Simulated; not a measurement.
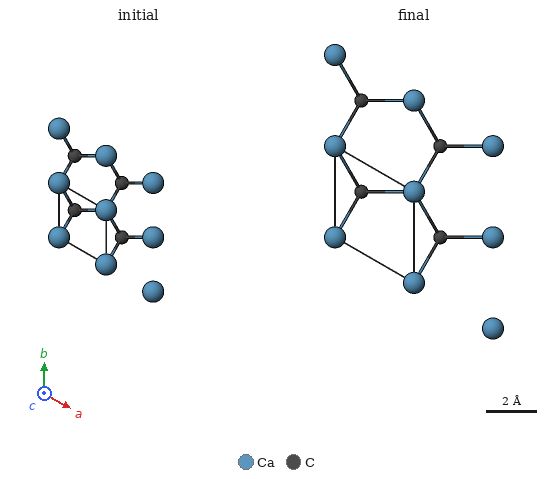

The structure of solid CaC2 (built on the MoS2-187 type type) before (left) and after (right) a relaxation, at one scale.

The picture is a ball-and-stick view of the cell of the calculation, repeated 2 × 2 × 1 with one cell outlined, seen along the c axis.

Theory: DFT, PBEsol, plane waves, PAW. Settings: plane-wave cutoff 420 eV; k-point mesh 9 × 9 × 2; occupations fermi dirac; smearing width 0.03 eV; no spin polarisation; cell and atoms relaxed; force threshold 0.01 eV/Å; at most 120 steps.

Q: Describe what moved and what it gained.

A: Over 37 accepted moves (42 points after the start) the energy falls by 9909 meV per atom. Largest force component: 20 eV/Å at the start, 0.0055 eV/Å at the end. The pressure goes from 135.80 to 0.00 GPa. The line search rejected the trial steps at points 13, 27 of the run, counted from 0. At 3 points the geometry stayed and the basis and grid were re-selected for the new cell (energy shift of 425 meV per atom at most each time). The largest moves relative to the cell, 1.15 Å, are those of C atoms. Ca stays in place. Cell: a = b 2.177 → 3.651 Å (+67.8 %), c 11.850 → 4.330 Å (−63.5 %). Volume +2.8 %. Some distances before and after: C–C 9.729 → 1.247 Å, Ca–Ca 2.177 → 3.651 Å, C–Ca 1.644 → 2.612 Å, C–C 2.121 → 3.083 Å. New near contacts form: C–C (9.73 → 1.25 Å). Among the angles between lasting bonds that change: C–Ca–C 80.3° → 72.4°, C–Ca–C 82.9° → 88.7°, Ca–C–Ca 82.9° → 88.7°. The space group stays P-6m2 (No. 187). The run took 38 s on 2 threads of Intel(R) Xeon(R) Platinum 8259CL CPU @ 2.50GHz (Skylake/Cascade Lake), with other jobs on the host, peak memory 0.38 GiB.

Limits of the set-up: without a dispersion correction the spacing of layers or molecules that only dispersion holds together is unreliable.
